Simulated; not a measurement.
# NbO (CsCl type): from the first guess to the electronic structure, part 2 of 2

Task: find the zero-pressure cell of NbO (CsCl type) and describe its electrons. The start comes from a prototype table, not from a measured structure.

DFT PBEsol, scalar-relativistic, plane waves, PAW. Earlier steps stand in the parts before.

### 8 Bands and density of states at the final cell

input.yaml

```yaml
crystal:
  lattice:
    - [2.7756262304, 0.0, 0.0]
    - [0.0, 2.7756262304, 0.0]
    - [0.0, 0.0, 2.7756262304]
  atoms:
    - { symbol: Nb, position: [0.0, 0.0, 0.0], spin: 0.05 }
    - { symbol: O, position: [0.5, 0.5, 0.5] }
basis:
  ecutwfc: 420
  ecutrho_ratio: 4
kpoints:
  mp_grid: { grid: [12, 12, 12] }
  band_path:
    path:
      - [[0.0, 0.0, 0.0], [0.0, 0.5, 0.0], [0.5, 0.5, 0.0], [0.0, 0.0, 0.0], [0.5, 0.5, 0.5], [0.0, 0.5, 0.0]]
      - [[0.5, 0.5, 0.5], [0.5, 0.5, 0.0]]
    npoints: 14
hamiltonian:
  xc: pbesol
scf:
  occupations: { method: gaussian, width: 0.05 }
  lower_state_search: "off"
  n_extra_bands: 11
output:
  forces: true
  stress: true
  eigenvalues: true
  populations: true
  dos: { projected: true, de: 0.02, nscf_kmesh: { grid: [18, 18, 18] } }
  bader: false
  write_density: true
  write_potential: true
  elf: true
  volumetric_format: npy
magnetization:
  spin_polarized: true
checkpoint:
  read: start.run
  write: ck
  compress: false
  write_wavefunctions: false
  write_every: 100000
```

The run starts from a saved state of the same cell, the folder start.run.

Command:

```sh
> dft run input.yaml --threads 4 --pin off --max-ram 4096MiB --backend cpu --events-out ev --progress --plain --runs-dir out
```

What it wrote:

```text
Warning: RAYON_NUM_THREADS=4 ignored (pool sized by the plan → 4); use --threads N
scf.n_extra_bands = 11 over 10 filled bands (N_el = 19.0): the run solves 21 bands
Engine: dft, x86_64-unknown-linux-gnu
Pseudopotentials: kind: paw
Pseudopotential: Nb, paw, valence charge 13, recommended cutoff 420 eV (normal), Nb.paw
Pseudopotential: O, paw, valence charge 6, recommended cutoff 420 eV (normal), O.paw
Functional definition: PBEsol
  exchange = pbesol_x
  correlation = pbesol_c
Crystal: 2 atoms, lattice volume = 21.384 Å³
Basis set: ecut = 420 eV, 437 PW (Γ), exchange–correlation on 40×40×40 points (8 copies of the dense FFT grid, shifted against one another)
Bands: 21, of which v1, the nominal top of the filled ones, is band 10 counted from 1 (9 counted from 0)
Symmetry: 48 space group operations
Space group: Pm-3m (ITA 221), of the structure as read, at distance tolerance 2.8e-5 Å
Magnetic group: BNS 221.92 (UNI 1594), of the structure as read, at distance tolerance 2.8e-5 Å
k-points: 84 of 1728
Non-local potential: Nb, projectors of the file, l = 0: 3, l = 1: 2, l = 2: 2, l = 3: 1
Non-local potential: O, projectors of the file, l = 0: 2, l = 1: 2, l = 2: 1
PAW form: soft (Blöchl's): semilocal exchange-correlation on the pseudo side does not see the compensation charge
PAW frozen core: Nb, regenerated for the run's functional, and the local potential with it (the file was generated under x = pbe(κ = 0.804, μ = 0.2195149727645171), c = pbe(β = 0.06672455060314922))
PAW frozen core: O, regenerated for the run's functional, and the local potential with it (the file was generated under x = pbe(κ = 0.804, μ = 0.2195149727645171), c = pbe(β = 0.06672455060314922))
PAW one-centre angular grid: Nb, 590 points (default); XC on 64 Gauss nodes
PAW one-centre angular grid: O, 110 points (default); XC on 64 Gauss nodes
Initial density: read from a saved state, or passed on in memory by an earlier SCF of this step, an earlier step, the calling program or the single point that the run made first
Stability of the state it starts from, as read at its close in the collinear treatment: not read negative (Ritz values of 1 − χ₀K, real part plus size of imaginary part, from 0.61 to 0.94, by its mixing steps under the symmetry group of the SCF that read it); its run was given moments
Starting moments: Σ|m| = 0.05 μB on 1 of 2 sites; this step starts from the density that it was given
Initial wavefunctions: pseudopotential atomic-orbital guess
Functional: x = pbesol(κ = 0.804, μ = 0.12345679012345678), c = pbesol(β = 0.046)
iter 1 solved again at ethr=1.95e-7 eV; its pass at ethr=3.10e-3 eV (dr2=3.71e-5 eV) is discarded
SCF iter   1: F=—  HF=-5055.844899 eV  |F-HF|=—  |Δ(HF+E_count)|=         —  Δρ=2.72e-7 (↑2.70e-7 ↓2.72e-7)  dr2=2.73e-11  dr2_m=1.47e-13  M=0.000 μB ∫|m|=0.000 μB  β_m=0.30  ethr=1.95e-7  ⟨swp⟩=3.1  Hψ=25128  notcnv=0
eigensolver tolerance schedule: the retry pair's looser diagonalisation over-reported the residual by 1359174.54 of it (diagonalisation noise at an unbounded share of the residual, at the tolerance the schedule requests for it); recorded, not acted on — ethr = c·dr2/N_el stays at c = 1.0e-1
preconditioner: auto → none  [metal: Δε(μ)=0.050 eV  Ē_g=28.918 eV  σ=0.050 eV  W_gap=0.42  n_scr=6 (ndim 8)  ℏωp=33.1 eV  f_vac=0.000  D(μ)=2.07/eV (n_scr^D=26)]
SCF iter   2: F=-5055.844899 eV  HF=-5055.844899 eV  |F-HF|=7.28e-12  |Δ(HF+E_count)|=   1.78e-8  Δρ=1.14e-7 (↑1.14e-7 ↓1.13e-7)  dr2=7.74e-12  dr2_m=9.41e-14  M=0.000 μB ∫|m|=0.000 μB  ethr=1.00e-12  ⟨swp⟩=8.3  Hψ=15755  notcnv=0
WARN: the starting moments were not kept: the SCF closed with an absolute magnetisation of 1.5e-7 μB, where they sum to 0.05 μB in size (1 site). That is at most 0.1 of that sum. Measured as dr2_m measures the in/out step, that magnetisation stands 1.2e-14 eV from none, at or under the dr2_threshold of 1.0e-7 eV: it is no larger than a step whose dr2_m would equal this threshold. The system may hold no moment; this SCF shows only that its start led to no more than that. This SCF took its magnetisation from a saved state (the deck's checkpoint.read, a session's seed or a resume), or from the single point or search that the run made first, and not from the starting moments. Where the run's atoms have moved since that state, how it is taken is a key of its own (checkpoint.density_extrapolation: follow_atoms, where typed, takes the whole of its magnetisation to them with its atoms, but for some exceptions; the density_extrapolation keyword of a session's seed is the same key). To be rid of a resumed run's state, run its deck in a fresh run directory. To be rid of the state of a single point that the run made first, give starting moments in the input or, where a deck that gives them still makes one, type scf.lower_state_search: off. To try another start, run it without that state.
SCF 1 converged in 2 iterations: F = -5055.844899 eV  dr2 = 7.74e-12
NSCF: frozen V_eff on 86 k-points
NSCF: frozen V_eff on 220 k-points
SCF converged after 2 iterations
Magnetization: 0.0000 μB (9.5000 up, 9.5000 down)
Absolute magnetization: 0.0000 μB (∫|ρ↑−ρ↓|, with the PAW one-centre terms)
Spin contamination: 0.0000 ħ² per cell (⟨S²⟩ above its minimum at these occupations)
Per-site moments (μB) at R_I (Å): [(2.2676775994956372e-8, 0.9915521661114463), (5.363811625839581e-8, 0.9915521661114463)]
Free energy (F): -5055.844899 eV
Harris-Foulkes:  -5055.844899 eV  (|F-HF|=7.28e-12)
Internal energy: -5055.842310 eV  (E = F + TS)
E sigma→0 (E₀):  -5055.843604 eV
Entropy (-TS):   -0.002589 eV (-1.295 meV/atom)
Fermi energy:    20.410600 eV
--- Per-component energies (eV) ---
  E_band       = -9.538242
  E_kinetic    = 572.434501
  E_local      = -795.392916  (includes V_loc(G=0)·N_el)
  E_nonlocal   = 171.862403
  E_hartree    = 246.423265
  E_xc         = -248.026940
  E_vxc        = -307.058444  (∫ρ·V_xc dr)
  E_paw        = -3170.103241  (= ΣΔE_a)
  E_vpaw       = -144.232542  (= ΣTr[D̂ρ^β])
  E_aug_tail   = 0.002292  (compensation charges beyond the density's cutoff)
  E_ewald      = -1833.265671
  E_core_change = 0.223997  (= ΣΔE_core)
  E_smearing   = -0.002589  (= −TS)
  E_closure    = 0.000000  (closes the sum)
  Σ components = -5055.844899   (vs F -5055.844899, Δ=0.00e0)
--- Forces (eV/Å), atoms counted from 1 ---
  atom   1  Nb     0.00000000     0.00000000    -0.00000000
  atom   2  O      0.00000000     0.00000000     0.00000000
  max |Σ_I F_I| component: 1.26e-29 eV/Å
--- Stress (GPa, compression-positive) ---
        0.002470       0.000000       0.000000
        0.000000       0.002470       0.000000
        0.000000       0.000000       0.002470
  P = ⅓ Tr σ = 0.0025 GPa (0.025 kbar)
--- Band table (eV; the first three rows and the last of 168) ---
  k-point 0 ↑: bands = ["-35.7757", "-11.2850", "-11.2850", "-11.2850", "-1.6172", "14.9778", "14.9778", "14.9778", "15.6911", "15.6911", "20.6393", "23.1076", "23.1076", "23.1076", "37.1442", "37.1442", "38.8472", "38.8472", "38.8472", "40.3288", "40.3288"]
  k-point 1 ↑: bands = ["-35.7651", "-11.3918", "-11.2759", "-11.2759", "-1.5288", "14.3118", "14.9089", "14.9089", "15.7513", "16.3098", "21.0124", "23.0853", "23.0853", "23.1350", "35.8177", "36.9118", "38.6751", "38.6751", "39.0327", "40.6172", "40.6172"]
  k-point 2 ↑: bands = ["-35.7359", "-11.6742", "-11.2509", "-11.2509", "-1.2896", "13.2579", "14.7205", "14.7205", "15.9214", "17.4047", "21.9199", "23.0419", "23.0419", "23.2108", "33.8277", "36.1776", "38.0094", "38.0094", "39.6381", "41.7504", "41.7504"]
  k-point 83 ↓: bands = ["-35.3158", "-12.1782", "-12.1782", "-12.1782", "0.1196", "10.5973", "10.5973", "10.5973", "23.1870", "23.1870", "23.1870", "25.6891", "25.6891", "28.7060", "28.7060", "28.7060", "41.0466", "42.5114", "42.5114", "42.5114", "42.9754"]
--- Löwdin populations: 2 sites ---
  site symbol       q [e]    m [muB]
     0     Nb     12.3513     0.0000
     1      O      6.5778     0.0000
  spilling = 0.003733 (of n_electrons = 19.000000)
```

Run time: 12 s. Hardware: 4 threads of Intel Xeon at 2.50GHz (Skylake/Cascade Lake), shared host; peak memory 0.37 GiB.

In short: volume 10.692 Å³/atom, pressure 0.00 GPa, no gap, no moment left.

Band energies at the corners of the path (eV from the Fermi level), the three nearest on each side:

| point | filled | empty |
| --- | --- | --- |
| Γ ↑ | -5.43 -4.72 -4.72 | 0.23 2.70 2.70 |
| X ↑ | -6.46 -6.46 -3.68 | 1.59 2.67 2.67 |
| M ↑ | -5.11 -3.19 -1.62 | 0.09 0.09 5.06 |
| R ↑ | -9.81 -9.81 -9.81 | 2.78 2.78 2.78 |
| Γ ↓ | -5.43 -4.72 -4.72 | 0.23 2.70 2.70 |
| X ↓ | -6.46 -6.46 -3.68 | 1.59 2.67 2.67 |
| M ↓ | -5.11 -3.19 -1.62 | 0.09 0.09 5.06 |
| R ↓ | -9.81 -9.81 -9.81 | 2.78 2.78 2.78 |

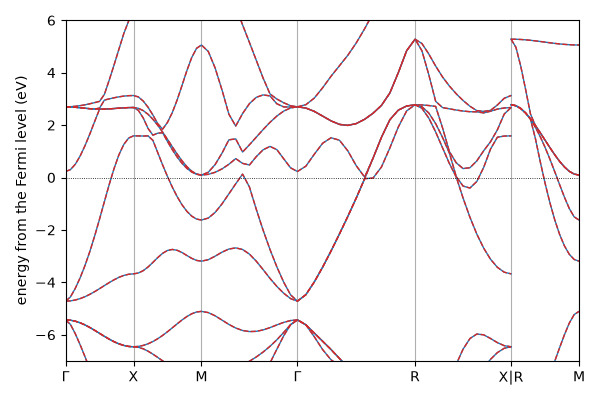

Bands along the path; spin up solid blue, spin down dashed red. Levels are joined in order of energy over 14 intervals a leg, so crossings can look like kinks. Deeper bands lie below the window.

The density of states, summed over windows 1 eV wide (Fermi level at zero):

| from | to | up | down | Nb 4d | O 2p | Nb 5s |
| --- | --- | --- | --- | --- | --- | --- |
| -7 | -6 | 0.82 | 0.82 | 0.25 | 1.33 | 0.02 |
| -6 | -5 | 0.40 | 0.40 | 0.09 | 0.70 | 0.00 |
| -5 | -4 | 0.03 | 0.03 | 0.06 | 0.01 | 0.00 |
| -4 | -3 | 0.24 | 0.24 | 0.45 | 0.03 | 0.00 |
| -3 | -2 | 0.45 | 0.45 | 0.82 | 0.05 | 0.01 |
| -2 | -1 | 0.25 | 0.25 | 0.44 | 0.03 | 0.01 |
| -1 | 0 | 0.52 | 0.52 | 0.85 | 0.07 | 0.01 |
| 0 | 1 | 0.96 | 0.96 | 1.61 | 0.13 | 0.04 |
| 1 | 2 | 0.91 | 0.91 | 1.39 | 0.26 | 0.07 |
| 2 | 3 | 1.31 | 1.31 | 2.07 | 0.49 | 0.02 |
| 3 | 4 | 0.30 | 0.30 | 0.48 | 0.07 | 0.04 |
| 4 | 5 | 0.22 | 0.22 | 0.23 | 0.05 | 0.12 |
| 5 | 6 | 0.15 | 0.15 | 0.03 | 0.05 | 0.20 |

Below -7 eV the file holds 3.6 more states, down to its end at -10 eV.

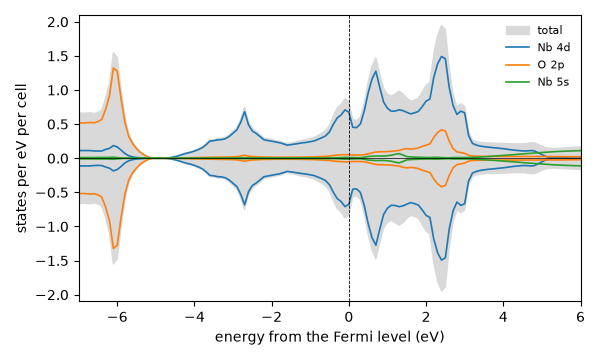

Total and projected density of states, spin up above the axis and spin down below, in bins of 0.1 eV; the range shown is -7 to 6 eV.

The projection uses the shells of the potentials' files: it has no valence p orbitals on Nb, so such weight is missing from the shares.

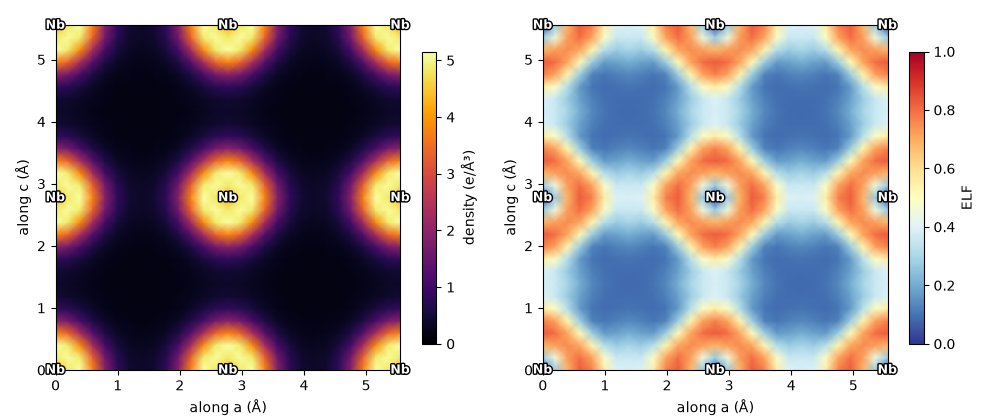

Density (left) and ELF (right) in a lattice plane of the grid's cell (edges 2.78 and 2.78 Å, at 0.000 of the third edge), which holds Nb. Only atoms in the plane are labelled. Both are smooth fields of the valence electrons: close to the nuclei they are not physical.

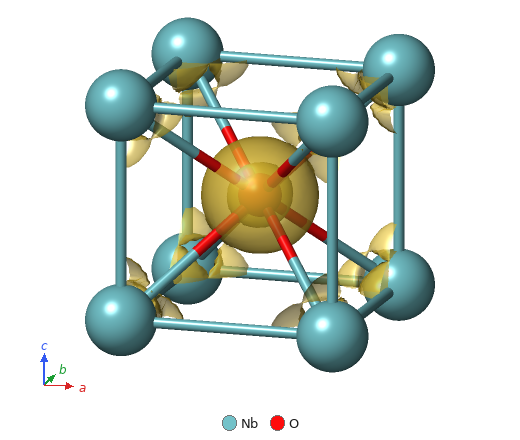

Surface of ELF = 0.75, drawn in one cell.

The highest ELF values outside the cores: 0.81 in the shell around O, 0.6 Å from O.

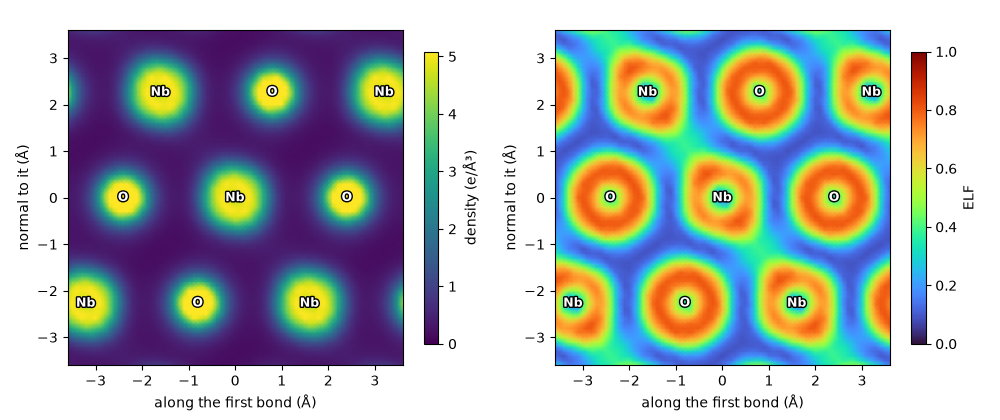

Density and ELF in the plane through atom 1 (Nb) and two of its nearest O neighbours; the density scale stops at 5.09 e/Å³.

### 9 Outcome

The summary covers parts 1 to 2. Changes of volume or cell count from the first structure of part 1.

| quantity | value |
| --- | --- |
| space group | Pm-3m (No. 221) |
| conventional cell | a = 2.776 Å, b = 2.776 Å, c = 2.776 Å, α = 90.00°, β = 90.00°, γ = 90.00° |
| volume | 10.692 Å³/atom |
| pressure | 0.00 GPa |
| gap | none (metal) |
| states at the Fermi level | 1.7 per eV per cell |
| highest ELF outside the cores | 0.81, about 0.6 Å from O |

**Reading.** From the first run shown, the volume went from 8.04 to 10.69 Å³/atom (+33.0 %) in 5 runs, where the pressure is zero within 0.01 GPa. Bands cross the Fermi level, so it is a metal at this level; the largest share of the states at the Fermi level is Nb 4d (83 % of the projected weight). A run loses the moments it was seeded with; other starts can end magnetic. A separate test found that a distortion of this cell lowers its energy, so it is no minimum.
